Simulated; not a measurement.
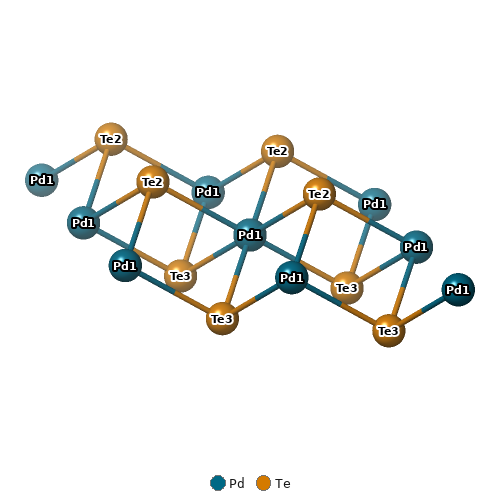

The system is a two-dimensional sheet of Te₂Pd of the 1T type (3 atoms in the cell); the picture shows the reference structure. The lattice constant and the thickness of a sheet are varied, nothing relaxed. The first coordinate is: lattice constant a of the sheet (both vectors scaled alike); the second: thickness: height of Te2 above Te3, all heights scaled alike. The scan uses a 7 × 7 grid. Points are written as (first, second). Energies are in meV/atom, from the lowest grid point. The calculation used DFT PBE+D3(BJ), scalar-relativistic, plane waves, PAW. Settings: cutoff 420 eV, k-mesh 12×12×1, gaussian smearing 0.01 eV, no spin polarisation.

Its coordinates:

```yaml
crystal:
  lattice:
    - [3.96800, 0.00000, 0.00000]
    - [-1.98400, 3.43639, 0.00000]
    - [0.00000, 0.00000, 32.00000]
  atoms:
    - { symbol: Pd, position: [0.00000, 0.00000, 0.50000] }
    - { symbol: Te, position: [0.33333, 0.66667, 0.54386] }
    - { symbol: Te, position: [0.66667, 0.33333, 0.45614] }
```

Range: lattice constant a of the sheet (both vectors scaled alike) from 3.809 to 4.127 Å; thickness: height of Te2 above Te3, all heights scaled alike from 2.661 to 2.953 Å.

**What landscape does the calculation give?**

The lowest grid point is at (3.968 Å, 2.807 Å). It is the only kind of minimum in the scanned range. The highest grid point, (3.809 Å, 2.661 Å), lies 129 meV/atom above the lowest. Round the minimum the valley is strongly tilted: raising the first coordinate shifts the best value of the second coordinate downwards (coupling k₁₂/√(k₁₁k₂₂) about 0.7).

| second ↓, first → | 3.809 | 3.862 | 3.915 | 3.968 | 4.021 | 4.074 | 4.127 |
| --- | --- | --- | --- | --- | --- | --- | --- |
| 2.953 | 23 | 9 | 6 | 14 | 31 | 57 | 91 |
| 2.904 | 31 | 11 | 4 | 7 | 20 | 43 | 74 |
| 2.855 | 42 | 17 | 3 | 2 | 11 | 31 | 60 |
| 2.807 | 58 | 25 | 6 | 0 | 6 | 22 | 48 |
| 2.758 | 78 | 38 | 13 | 2 | 3 | 16 | 39 |
| 2.709 | 101 | 54 | 23 | 7 | 4 | 13 | 32 |
| 2.661 | 129 | 75 | 38 | 17 | 9 | 14 | 29 |

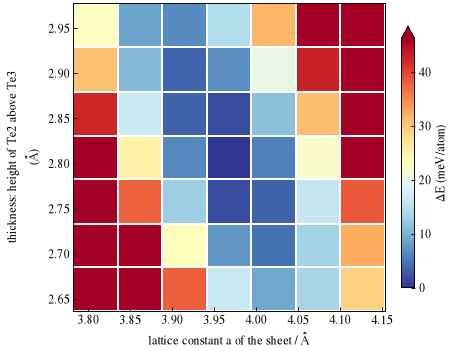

In the figure: one coloured cell a grid point, one colour for all values above the top of the scale.

Time for the 49 points that were run: 14 min on 1 thread of Intel(R) Xeon(R) Platinum 8488C (Sapphire Rapids), with other jobs on the host.
